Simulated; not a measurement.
# Geometry relaxation of Ga2Se3 (part 1 of 2)

Ga2Se3 (5 atoms in the cell), computed with DFT PBE, scalar-relativistic, plane waves, PAW, no spin polarisation.

The structure was made by swapping elements on the sites of another compound; it need not be a known phase. It belongs to a series of runs on one base structure; here: tetradymite type (R-3m, No. 166).

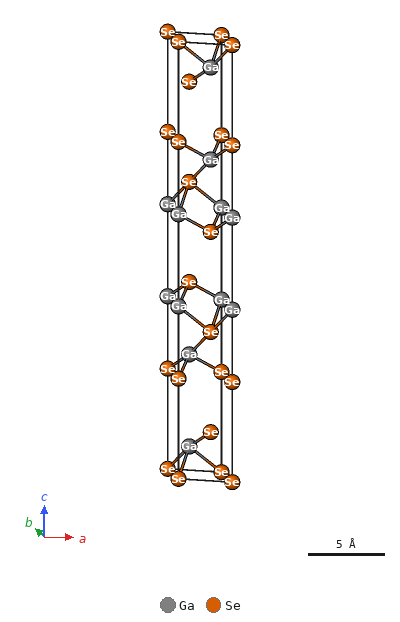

**Figure 1.** The structure as given in the input (ball-and-stick view of the cell 3 times as large as that of the calculation, set on its symmetry axes, seen slightly off an axis). Near neighbours in the crystal (not all of them lie inside the picture): Ga has 6 Se at 2.51 to 2.82 Å; Se has 6 Ga at 2.82 Å; Se has 3 Ga at 2.51 Å.

**Key numbers**

| quantity | value |
| --- | --- |
| outcome | converged |
| space group (tolerance 0.01 Å) | R-3m (166) |
| electrons treated | 74 |
| free energy | −23975.4202 eV |
| Fermi energy | 6.814 eV |
| gap on the k-point mesh | none (metallic) |
| pressure | 0.00 GPa |
| final volume | 121.81 Å³ |
| largest force (length of the vector) at the end | 0.005 eV/Å |
| final cell | a = 10.222 Å, b = 10.222 Å, c = 10.222 Å, α = 21.15°, β = 21.15°, γ = 21.15° |
| hardware | 1 thread of Arm Neoverse V1, 24 GiB of memory available, shared host |
| wall time | 8.1 min |
| peak memory | 0.9 GiB |

**The input**
```yaml
crystal:
  lattice:
    - [1.8789451773, 1.0848095039, 9.7773910431]
    - [-1.8789451773, 1.0848095039, 9.7773910431]
    - [0.0, -2.1696190078, 9.7773910431]
  atoms:
    - { symbol: Ga, position: [0.3946928215, 0.3946928215, 0.3946928215] }
    - { symbol: Ga, position: [0.6053071785, 0.6053071785, 0.6053071785] }
    - { symbol: Se, position: [0.0, 0.0, 0.0] }
    - { symbol: Se, position: [0.2291375059, 0.2291375059, 0.2291375059] }
    - { symbol: Se, position: [0.7708624941, 0.7708624941, 0.7708624941] }
basis:
  ecutwfc: 420
kpoints:
  mp_grid: { grid: [12, 12, 12] }
hamiltonian:
  xc: pbe
scf:
  occupations: { method: gaussian, width: 0.1 }
output:
  forces: true
  stress: true
  eigenvalues: true
relax:
  adjacent_minimum: "off"
  f_tol: 0.01
  max_steps: 80
  cell: { stress_tol: 0.05 }
```

Launch command:
```bash
dft run input.yaml --threads 1 --pin off --max-ram 2560MiB --backend cpu --events-out ev --progress --plain --runs-dir out
```

**The program's output**
```
basis.fft_grid_basis auto: the FFT boxes are laid along the combinations [[1, 0, -1], [0, 1, -1], [0, 0, 1]] of the cell's own vectors, 3.758, 3.758 and 10.015 Å long. The dense box has 27×27×72 points. Along the cell's own vectors, as sized, it would have 72×72×72, 7.11 times as many. Of the 12 symmetry operations that the crystal satisfies within crystal.symmetry.tolerance (time reversal apart; of a slab, those that keep its plane) the dense box along the cell's own vectors carries 12, and the one as laid loses 8 of those. basis.fft_grid_basis: typed keeps the cell's own vectors: state it where this run's energies or levels are differenced outside the engine with another run's, or held beside a run that keeps those vectors.
Engine: dft, aarch64-unknown-linux-gnu
Pseudopotentials: kind: paw
Pseudopotential: Ga, paw, valence charge 13, recommended cutoff 420 eV (normal), Ga.paw
Pseudopotential: Se, paw, valence charge 16, recommended cutoff 420 eV (normal), Se.paw
Functional definition: PBE
  parameter kappa = 0.804
  parameter beta = 0.06672455060314922
  exchange = pbe_x(kappa = kappa, mu = beta*pi^2/3)
  correlation = pbe_c(beta = beta)
Crystal: 5 atoms, lattice volume = 119.575 Å³
Basis set: ecut = 420 eV, 2331 PW (Γ), FFT grids on a1−a3, a2−a3, a3, exchange–correlation on 54×54×144 points (8 copies of the dense FFT grid, shifted against one another)
Bands: 45, of which v1, the nominal top of the filled ones, is band 37 counted from 1 (36 counted from 0)
Symmetry: 12 space group operations
Space group: R-3m (ITA 166), of the structure as read, at distance tolerance 4.9e-5 Å
k-points: 189 of 1728
Non-local potential: Ga, projectors of the file, l = 0: 2, l = 1: 2, l = 2: 3, l = 3: 1
Non-local potential: Se, projectors of the file, l = 0: 2, l = 1: 2, l = 2: 3, l = 3: 1
PAW form: soft (Blöchl's): semilocal exchange-correlation on the pseudo side does not see the compensation charge
PAW one-centre angular grid: Ga, 590 points (default); XC on 64 Gauss nodes
PAW one-centre angular grid: Se, 590 points (default); XC on 64 Gauss nodes
Initial density: superposition of atomic densities (neutral atoms: chi_scale 0, normalization atom), corrected by the library's trained network
Initial wavefunctions: pseudopotential atomic-orbital guess
Functional: x = pbe(κ = 0.804, μ = 0.2195149727645171), c = pbe(β = 0.06672455060314922)
SCF iter   1: F=—  HF=-23975.423065 eV  |F-HF|=—  |Δ(HF+E_count)|=         —  Δρ=2.10e-3  dr2=1.35e-2  ethr=1.77e-3  ⟨swp⟩=5.5  Hψ=30257  notcnv=0  defer=62
preconditioner: auto → LDOS  [metal: Δε(μ)=0.032 eV  Ē_g=14.353 eV  σ=0.100 eV  W_gap=0.18  n_scr=36 (ndim 8)  ℏωp=22.5 eV  f_vac=0.132  D(μ)=1.15/eV (n_scr^D=4)  β→1.0]
SCF iter   2: F=—  HF=-23975.420217 eV  |F-HF|=—  |Δ(HF+E_count)|=   2.85e-3  Δρ=1.16e-3  dr2=2.47e-3  ethr=1.82e-5  ⟨swp⟩=2.0  Hψ=14238  notcnv=0  defer=155
SCF iter   3: F=—  HF=-23975.419465 eV  |F-HF|=—  |Δ(HF+E_count)|=   7.52e-4  Δρ=4.33e-4  dr2=5.63e-4  ethr=3.33e-6  ⟨swp⟩=2.0  Hψ=15043  notcnv=0  defer=155
SCF iter   4: F=—  HF=-23975.419277 eV  |F-HF|=—  |Δ(HF+E_count)|=   1.87e-4  Δρ=9.77e-5  dr2=2.99e-5  ethr=7.61e-7  ⟨swp⟩=2.0  Hψ=12190  notcnv=0  defer=155
SCF iter   5: F=—  HF=-23975.419265 eV  |F-HF|=—  |Δ(HF+E_count)|=   1.22e-5  Δρ=2.79e-5  dr2=9.41e-7  ethr=4.05e-8  ⟨swp⟩=2.0  Hψ=15038  notcnv=0  defer=155
SCF iter   6: F=—  HF=-23975.419265 eV  |F-HF|=—  |Δ(HF+E_count)|=   5.29e-7  Δρ=7.74e-6  dr2=2.07e-7  ethr=1.35e-10  ⟨swp⟩=9.7  Hψ=41975  notcnv=0
SCF iter   7: F=-23975.419265 eV  HF=-23975.419265 eV  |F-HF|=3.12e-9  |Δ(HF+E_count)|=   1.56e-8  Δρ=2.24e-6  dr2=4.84e-9  ethr=1.35e-10  ⟨swp⟩=4.1  Hψ=26989  notcnv=0
SCF 1 converged in 7 iterations: F = -23975.419265 eV  dr2 = 4.84e-9
  greatest PAW one-centre occupation: 1.000 electrons in one spin orbital (limit 2), on the Se atom at site 4 (counted from 0), in its partial waves of l = 2
relax step   1: F+E_penalty+E_count = -23975.41926475 eV  Δ(F+E_penalty+E_count) = +0.000e0 eV  max|allowed force component| = 2.153e-2 eV/Å  Δτ_max = 0.0000 Å  P = -0.084 GPa  Ω = 119.575 Å³  (7 SCF iters, dr2 threshold 1.00e-7 eV, accepted)
Crystal: 5 atoms, lattice volume = 119.501 Å³
Basis set: ecut = 420 eV, 2319 PW (Γ), FFT grids on a1−a3, a2−a3, a3, exchange–correlation on 54×54×144 points (8 copies of the dense FFT grid, shifted against one another)
Initial density: handed on by an earlier stage of this run
Initial wavefunctions: those handed on with the density
iter 1 solved again at ethr=8.49e-8 eV; its pass at ethr=3.10e-3 eV (dr2=6.28e-5 eV) is discarded
SCF iter   1: F=—  HF=-23975.419475 eV  |F-HF|=—  |Δ(HF+E_count)|=         —  Δρ=3.22e-4  dr2=6.44e-5  ethr=8.49e-8  ⟨swp⟩=3.0  Hψ=36708  notcnv=0
preconditioner: auto → LDOS  [metal: Δε(μ)=0.029 eV  Ē_g=14.364 eV  σ=0.100 eV  W_gap=0.16  n_scr=36 (ndim 8)  ℏωp=22.5 eV  f_vac=0.132  D(μ)=1.16/eV (n_scr^D=4)  β→1.0]
SCF iter   2: F=—  HF=-23975.419467 eV  |F-HF|=—  |Δ(HF+E_count)|=   7.84e-6  Δρ=1.03e-4  dr2=3.10e-5  ethr=8.49e-8  ⟨swp⟩=2.0  Hψ=12676  notcnv=0
SCF iter   3: F=—  HF=-23975.419460 eV  |F-HF|=—  |Δ(HF+E_count)|=   7.23e-6  Δρ=3.56e-5  dr2=6.11e-6  ethr=4.18e-8  ⟨swp⟩=2.6  Hψ=13635  notcnv=0
SCF iter   4: F=—  HF=-23975.419458 eV  |F-HF|=—  |Δ(HF+E_count)|=   1.39e-6  Δρ=6.52e-6  dr2=6.63e-8  ethr=8.90e-11  ⟨swp⟩=4.2  Hψ=35516  notcnv=0
SCF iter   5: F=-23975.419458 eV  HF=-23975.419458 eV  |F-HF|=6.26e-9  |Δ(HF+E_count)|=   2.80e-9  Δρ=2.09e-6  dr2=6.12e-9  ethr=8.90e-11  ⟨swp⟩=4.0  Hψ=29559  notcnv=0
SCF 2 converged in 5 iterations: F = -23975.419458 eV  dr2 = 6.12e-9
relax step   2: F+E_penalty+E_count = -23975.41945846 eV  Δ(F+E_penalty+E_count) = -1.937e-4 eV  max|allowed force component| = 1.823e-2 eV/Å  Δτ_max = 0.0018 Å  P = +0.001 GPa  Ω = 119.501 Å³  energy of the carried Pulay correction = +1.308e-5 eV  (5 SCF iters, dr2 threshold 6.59e-8 eV, accepted)
Crystal: 5 atoms, lattice volume = 119.764 Å³
Basis set: ecut = 420 eV, 2343 PW (Γ), FFT grids on a1−a3, a2−a3, a3, exchange–correlation on 54×54×144 points (8 copies of the dense FFT grid, shifted against one another)
iter 1 solved again at ethr=8.41e-7 eV; its pass at ethr=3.10e-3 eV (dr2=6.22e-4 eV) is discarded
SCF iter   1: F=—  HF=-23975.419869 eV  |F-HF|=—  |Δ(HF+E_count)|=         —  Δρ=1.10e-3  dr2=6.11e-4  ethr=8.41e-7  ⟨swp⟩=2.9  Hψ=35065  notcnv=0
preconditioner: auto → LDOS  [metal: Δε(μ)=0.028 eV  Ē_g=14.364 eV  σ=0.100 eV  W_gap=0.15  n_scr=36 (ndim 8)  ℏωp=22.5 eV  f_vac=0.134  D(μ)=1.16/eV (n_scr^D=4)  β→1.0]
SCF iter   2: F=—  HF=-23975.419811 eV  |F-HF|=—  |Δ(HF+E_count)|=   5.80e-5  Δρ=4.28e-4  dr2=4.46e-4  ethr=8.25e-7  ⟨swp⟩=2.0  Hψ=14566  notcnv=0
SCF iter   3: F=—  HF=-23975.419695 eV  |F-HF|=—  |Δ(HF+E_count)|=   1.16e-4  Δρ=8.82e-5  dr2=4.29e-5  ethr=6.03e-7  ⟨swp⟩=3.0  Hψ=14806  notcnv=0
SCF iter   4: F=—  HF=-23975.419682 eV  |F-HF|=—  |Δ(HF+E_count)|=   1.36e-5  Δρ=1.99e-5  dr2=6.14e-7  ethr=5.80e-8  ⟨swp⟩=2.0  Hψ=10063  notcnv=0
SCF iter   5: F=—  HF=-23975.419680 eV  |F-HF|=—  |Δ(HF+E_count)|=   1.24e-6  Δρ=7.94e-6  dr2=1.18e-7  ethr=8.30e-10  ⟨swp⟩=2.0  Hψ=13442  notcnv=0
SCF iter   6: F=-23975.419680 eV  HF=-23975.419680 eV  |F-HF|=1.66e-8  |Δ(HF+E_count)|=   1.87e-8  Δρ=3.14e-6  dr2=1.07e-8  ethr=2.81e-11  ⟨swp⟩=3.0  Hψ=34894  notcnv=0
SCF 3 converged in 6 iterations: F = -23975.419680 eV  dr2 = 1.07e-8
relax step   3: F+E_penalty+E_count = -23975.41968024 eV  Δ(F+E_penalty+E_count) = -2.218e-4 eV  max|allowed force component| = 4.535e-3 eV/Å  Δτ_max = 0.0103 Å  P = +0.044 GPa  Ω = 119.764 Å³  energy of the carried Pulay correction = -3.316e-5 eV  (6 SCF iters, dr2 threshold 2.08e-8 eV, accepted)
Crystal: 5 atoms, lattice volume = 120.302 Å³
iter 1 solved again at ethr=1.85e-6 eV; its pass at ethr=3.10e-3 eV (dr2=1.37e-3 eV) is discarded
SCF iter   1: F=—  HF=-23975.420186 eV  |F-HF|=—  |Δ(HF+E_count)|=         —  Δρ=1.56e-3  dr2=1.32e-3  ethr=1.85e-6  ⟨swp⟩=2.0  Hψ=35667  notcnv=0
preconditioner: auto → LDOS  [metal: Δε(μ)=0.023 eV  Ē_g=14.363 eV  σ=0.100 eV  W_gap=0.13  n_scr=36 (ndim 8)  ℏωp=22.5 eV  f_vac=0.138  D(μ)=1.16/eV (n_scr^D=4)  β→1.0]
SCF iter   2: F=—  HF=-23975.420123 eV  |F-HF|=—  |Δ(HF+E_count)|=   6.30e-5  Δρ=6.57e-4  dr2=1.22e-3  ethr=1.78e-6  ⟨swp⟩=2.0  Hψ=14567  notcnv=0
SCF iter   3: F=—  HF=-23975.419817 eV  |F-HF|=—  |Δ(HF+E_count)|=   3.06e-4  Δρ=1.26e-4  dr2=8.14e-5  ethr=1.64e-6  ⟨swp⟩=2.9  Hψ=13679  notcnv=0
SCF iter   4: F=—  HF=-23975.419796 eV  |F-HF|=—  |Δ(HF+E_count)|=   2.13e-5  Δρ=3.00e-5  dr2=1.14e-6  ethr=1.10e-7  ⟨swp⟩=2.1  Hψ=10479  notcnv=0
SCF iter   5: F=—  HF=-23975.419797 eV  |F-HF|=—  |Δ(HF+E_count)|=   1.71e-6  Δρ=1.24e-5  dr2=2.57e-7  ethr=1.54e-9  ⟨swp⟩=2.0  Hψ=15505  notcnv=0
SCF iter   6: F=—  HF=-23975.419797 eV  |F-HF|=—  |Δ(HF+E_count)|=   7.37e-8  Δρ=4.27e-6  dr2=2.04e-8  ethr=3.47e-10  ⟨swp⟩=2.0  Hψ=12671  notcnv=0
SCF iter   7: F=—  HF=-23975.419797 eV  |F-HF|=—  |Δ(HF+E_count)|=   6.56e-9  Δρ=7.40e-7  dr2=8.03e-10  ethr=2.75e-11  ⟨swp⟩=2.0  Hψ=12561  notcnv=0
SCF iter   8: F=-23975.419797 eV  HF=-23975.419797 eV  |F-HF|=0.00e0  |Δ(HF+E_count)|=  1.02e-10  Δρ=1.57e-7  dr2=3.19e-11  ethr=1.00e-12  ⟨swp⟩=3.0  Hψ=35906  notcnv=0
SCF 4 converged in 8 iterations: F = -23975.419797 eV  dr2 = 3.19e-11
relax step   4: F+E_penalty+E_count = -23975.41979734 eV  Δ(F+E_penalty+E_count) = -1.171e-4 eV  max|allowed force component| = 7.799e-3 eV/Å  Δτ_max = 0.0159 Å  P = +0.071 GPa  Ω = 120.302 Å³  energy of the carried Pulay correction = -1.277e-4 eV  (8 SCF iters, accepted)
Crystal: 5 atoms, lattice volume = 121.056 Å³
Basis set: ecut = 420 eV, 2361 PW (Γ), FFT grids on a1−a3, a2−a3, a3, exchange–correlation on 54×54×144 points (8 copies of the dense FFT grid, shifted against one another)
iter 1 solved again at ethr=2.63e-6 eV; its pass at ethr=3.10e-3 eV (dr2=1.95e-3 eV) is discarded
SCF iter   1: F=—  HF=-23975.420377 eV  |F-HF|=—  |Δ(HF+E_count)|=         —  Δρ=1.81e-3  dr2=1.86e-3  ethr=2.63e-6  ⟨swp⟩=2.0  Hψ=36060  notcnv=0
preconditioner: auto → LDOS  [metal: Δε(μ)=0.018 eV  Ē_g=14.359 eV  σ=0.100 eV  W_gap=0.10  n_scr=36 (ndim 8)  ℏωp=22.4 eV  f_vac=0.144  D(μ)=1.17/eV (n_scr^D=4)  β→1.0]
SCF iter   2: F=—  HF=-23975.420338 eV  |F-HF|=—  |Δ(HF+E_count)|=   3.95e-5  Δρ=7.97e-4  dr2=1.91e-3  ethr=2.52e-6  ⟨swp⟩=2.0  Hψ=14573  notcnv=0
SCF iter   3: F=—  HF=-23975.419859 eV  |F-HF|=—  |Δ(HF+E_count)|=   4.79e-4  Δρ=1.47e-4  dr2=1.02e-4  ethr=2.52e-6  ⟨swp⟩=3.0  Hψ=13843  notcnv=0
SCF iter   4: F=—  HF=-23975.419840 eV  |F-HF|=—  |Δ(HF+E_count)|=   1.94e-5  Δρ=3.55e-5  dr2=1.50e-6  ethr=1.38e-7  ⟨swp⟩=3.0  Hψ=12665  notcnv=0
SCF iter   5: F=—  HF=-23975.419835 eV  |F-HF|=—  |Δ(HF+E_count)|=   4.80e-6  Δρ=1.43e-5  dr2=3.53e-7  ethr=2.02e-9  ⟨swp⟩=2.0  Hψ=15507  notcnv=0
SCF iter   6: F=-23975.419835 eV  HF=-23975.419835 eV  |F-HF|=3.31e-8  |Δ(HF+E_count)|=   9.36e-8  Δρ=4.82e-6  dr2=2.47e-8  ethr=4.62e-11  ⟨swp⟩=3.2  Hψ=35993  notcnv=0
SCF 5 converged in 6 iterations: F = -23975.419835 eV  dr2 = 2.47e-8
relax step   5: F+E_penalty+E_count = -23975.41983470 eV  Δ(F+E_penalty+E_count) = -3.736e-5 eV  max|allowed force component| = 1.401e-2 eV/Å  Δτ_max = 0.0189 Å  P = +0.063 GPa  Ω = 121.056 Å³  energy of the carried Pulay correction = -2.595e-4 eV  (6 SCF iters, dr2 threshold 3.42e-8 eV, accepted)
Crystal: 5 atoms, lattice volume = 121.576 Å³
Basis set: ecut = 420 eV, 2367 PW (Γ), FFT grids on a1−a3, a2−a3, a3, exchange–correlation on 54×54×144 points (8 copies of the dense FFT grid, shifted against one another)
iter 1 solved again at ethr=9.48e-7 eV; its pass at ethr=3.10e-3 eV (dr2=7.02e-4 eV) is discarded
SCF iter   1: F=—  HF=-23975.420018 eV  |F-HF|=—  |Δ(HF+E_count)|=         —  Δρ=1.09e-3  dr2=6.75e-4  ethr=9.48e-7  ⟨swp⟩=2.0  Hψ=35543  notcnv=0
preconditioner: auto → LDOS  [metal: Δε(μ)=0.026 eV  Ē_g=14.357 eV  σ=0.100 eV  W_gap=0.14  n_scr=36 (ndim 8)  ℏωp=22.3 eV  f_vac=0.146  D(μ)=1.18/eV (n_scr^D=4)  β→1.0]
SCF iter   2: F=—  HF=-23975.420014 eV  |F-HF|=—  |Δ(HF+E_count)|=   3.72e-6  Δρ=4.83e-4  dr2=7.18e-4  ethr=9.12e-7  ⟨swp⟩=2.0  Hψ=14569  notcnv=0
SCF iter   3: F=—  HF=-23975.419834 eV  |F-HF|=—  |Δ(HF+E_count)|=   1.80e-4  Δρ=8.74e-5  dr2=3.49e-5  ethr=9.12e-7  ⟨swp⟩=3.0  Hψ=13845  notcnv=0
SCF iter   4: F=—  HF=-23975.419819 eV  |F-HF|=—  |Δ(HF+E_count)|=   1.48e-5  Δρ=2.14e-5  dr2=5.33e-7  ethr=4.72e-8  ⟨swp⟩=2.2  Hψ=11931  notcnv=0
SCF iter   5: F=—  HF=-23975.419819 eV  |F-HF|=—  |Δ(HF+E_count)|=   1.58e-7  Δρ=8.82e-6  dr2=1.30e-7  ethr=7.20e-10  ⟨swp⟩=2.0  Hψ=15507  notcnv=0
SCF iter   6: F=-23975.419819 eV  HF=-23975.419819 eV  |F-HF|=1.02e-8  |Δ(HF+E_count)|=   4.36e-8  Δρ=2.92e-6  dr2=8.95e-9  ethr=4.24e-11  ⟨swp⟩=3.0  Hψ=35262  notcnv=0
SCF 6 converged in 6 iterations: F = -23975.419819 eV  dr2 = 8.95e-9
relax step   6: F+E_penalty+E_count = -23975.41981860 eV  Δ(F+E_penalty+E_count) = +1.611e-5 eV  max|allowed force component| = 1.015e-2 eV/Å  Δτ_max = 0.0112 Å  P = +0.029 GPa  Ω = 121.576 Å³  energy of the carried Pulay correction = -3.498e-4 eV  (6 SCF iters, dr2 threshold 3.14e-8 eV, accepted)
Crystal: 5 atoms, lattice volume = 121.815 Å³
iter 1 solved again at ethr=1.87e-7 eV; its pass at ethr=3.10e-3 eV (dr2=1.38e-4 eV) is discarded
SCF iter   1: F=—  HF=-23975.419844 eV  |F-HF|=—  |Δ(HF+E_count)|=         —  Δρ=5.03e-4  dr2=1.34e-4  ethr=1.87e-7  ⟨swp⟩=2.0  Hψ=35851  notcnv=0
preconditioner: auto → LDOS  [metal: Δε(μ)=0.027 eV  Ē_g=14.357 eV  σ=0.100 eV  W_gap=0.15  n_scr=36 (ndim 8)  ℏωp=22.3 eV  f_vac=0.147  D(μ)=1.19/eV (n_scr^D=4)  β→1.0]
SCF iter   2: F=—  HF=-23975.419840 eV  |F-HF|=—  |Δ(HF+E_count)|=   4.07e-6  Δρ=2.10e-4  dr2=1.23e-4  ethr=1.81e-7  ⟨swp⟩=2.0  Hψ=14566  notcnv=0
SCF iter   3: F=—  HF=-23975.419808 eV  |F-HF|=—  |Δ(HF+E_count)|=   3.20e-5  Δρ=4.03e-5  dr2=8.07e-6  ethr=1.67e-7  ⟨swp⟩=2.3  Hψ=12382  notcnv=0
SCF iter   4: F=—  HF=-23975.419795 eV  |F-HF|=—  |Δ(HF+E_count)|=   1.28e-5  Δρ=9.67e-6  dr2=9.85e-8  ethr=1.09e-8  ⟨swp⟩=2.0  Hψ=12364  notcnv=0
SCF iter   5: F=—  HF=-23975.419796 eV  |F-HF|=—  |Δ(HF+E_count)|=   5.41e-7  Δρ=4.17e-6  dr2=2.72e-8  ethr=1.33e-10  ⟨swp⟩=2.0  Hψ=15508  notcnv=0
SCF iter   6: F=-23975.419796 eV  HF=-23975.419796 eV  |F-HF|=1.95e-9  |Δ(HF+E_count)|=   9.09e-9  Δρ=1.34e-6  dr2=1.89e-9  ethr=9.92e-12  ⟨swp⟩=3.0  Hψ=35079  notcnv=0
SCF 7 converged in 6 iterations: F = -23975.419796 eV  dr2 = 1.89e-9
```
